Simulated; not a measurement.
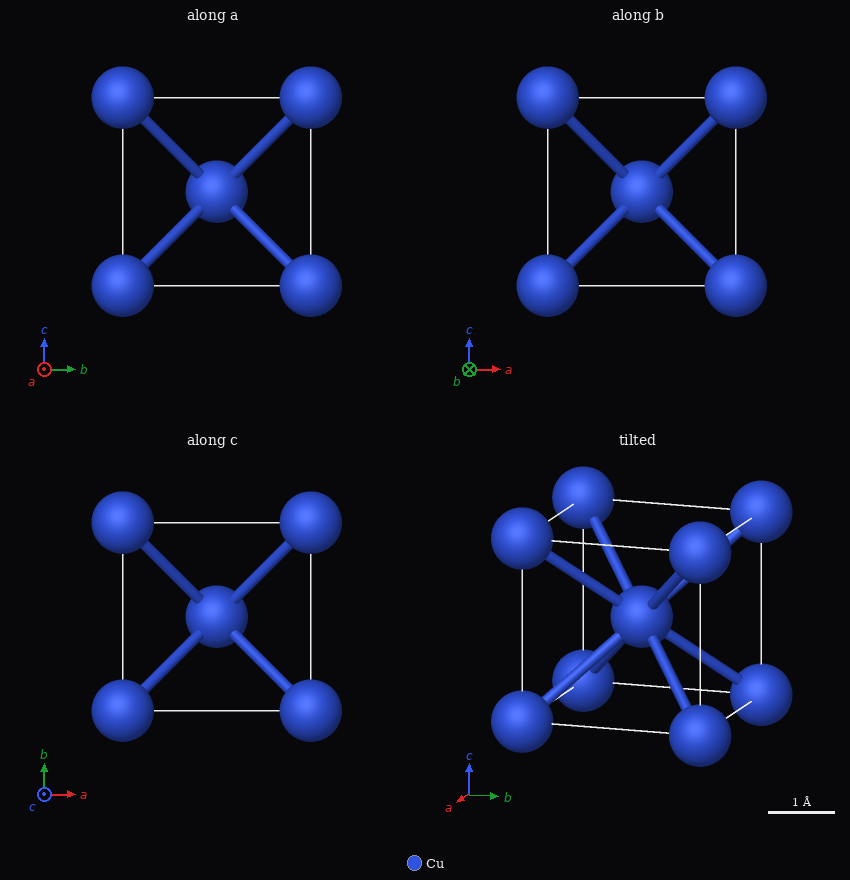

View along the a axis, along the b axis, along the c axis and slightly off an axis, drawn as a ball-and-stick model. The edges of the conventional unit cell are marked.

Lattice parameters: a = 2.8852 Å, b = 2.8852 Å, c = 2.8852 Å, α = 90.000°, β = 90.000°, γ = 90.000°.

Q: Set out the cell and atoms as a CIF with its space group and independent sites.

A:
```cif
data_structure
_symmetry_space_group_name_H-M 'I m -3 m'
_symmetry_Int_Tables_number 229
_cell_length_a 2.8852
_cell_length_b 2.8852
_cell_length_c 2.8852
_cell_angle_alpha 90.000
_cell_angle_beta 90.000
_cell_angle_gamma 90.000
_cell_volume 24.02
loop_
_atom_site_label
_atom_site_type_symbol
_atom_site_symmetry_multiplicity
_atom_site_Wyckoff_symbol
_atom_site_fract_x
_atom_site_fract_y
_atom_site_fract_z
_atom_site_occupancy
Cu1 Cu 2 a 0.0000 0.0000 0.0000 1
```

The structure comes from a structure type filled with this element by a generator (whether the element takes this form wasn't checked). The picture shows the end point of a geometry optimisation with DFT, PBE, PAW with the program's default frozen-core files, scalar-relativistic.

Timing: the run behind this took 11 s on one thread of Intel Xeon Platinum 8488C (Sapphire Rapids), with a peak memory of 0.42 GiB. Launch command: `dft run input.yaml --threads 1 --pin off --max-ram 2048MiB --backend cpu --events-out ev --progress --plain --runs-dir out`. The host was shared, so the time is rough. The program was a development build.
